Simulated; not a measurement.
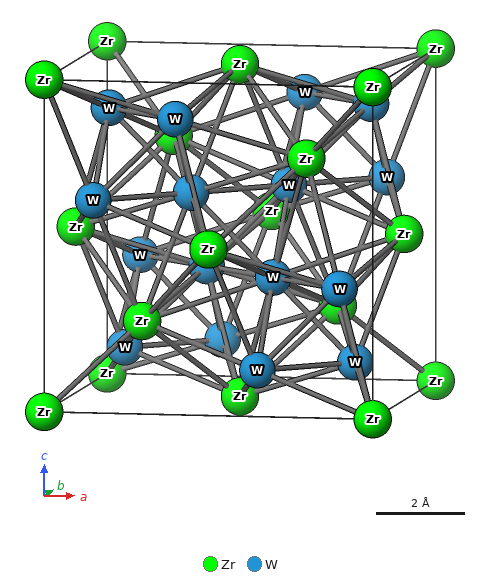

Lattice vibrations of a crystal of ZrW$_{2}$ (a generated structure), space group Fd-3m (No. 227), at the zone centre. The picture is a ball-and-stick view of the conventional cell (4 times the calculation's cell), seen slightly off an axis. Lengths and directions refer to the drawn axes.

Theory: DFT PBE, scalar-relativistic, plane waves, PAW. (plane-wave cutoff 420 eV; k-point mesh 8 × 8 × 8; occupations fermi dirac; smearing width 0.15 eV; no spin polarisation)

The frequencies depend somewhat on the k-mesh and the smearing.

Q: Which optical modes does it have, at what frequencies, and is it stable there?

A: The calculation's cell holds 6 atoms, so there are 15 optical modes, in 6 levels. The optical modes span T₂u + 2T₁u + E_u + T₂g + A₂u. No level is unstable.

```csv
level,symmetry,frequency (cm⁻¹),activity
1,T₂u,132,silent
2,T₁u,159,infrared-active
3,E_u,164,silent
4,T₂g,197,Raman-active
5,T₁u,199,infrared-active
6,A₂u,255,silent
```

In this calculation the crystal has no gap, so free carriers would screen its infrared response.

The modes drawn as arrows (one member of each degenerate set):

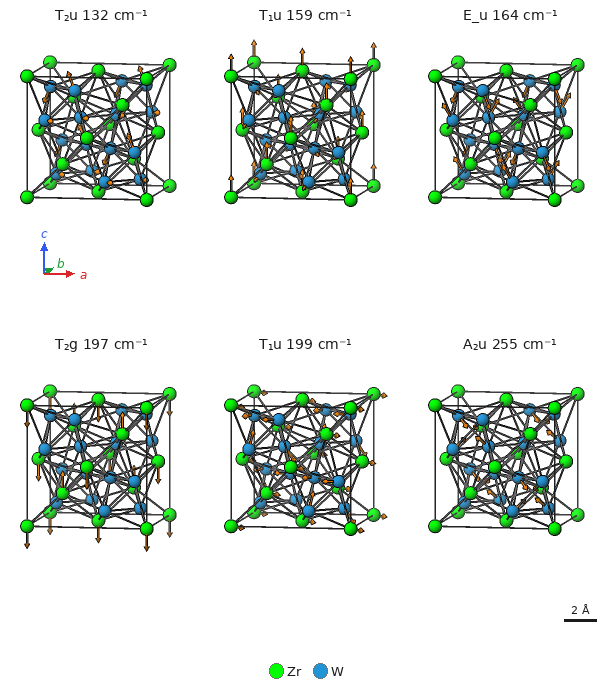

Time and hardware: the PBE phonon run behind this took 70 min (wall time) on one thread of Arm Neoverse N1, with a peak memory of 2.5 GiB. The command was `dft run input.yaml --threads 1 --pin off --max-ram 2560MiB --backend cpu --events-out ev --progress --plain --runs-dir out`. The host was shared with other jobs. The program was a development build.
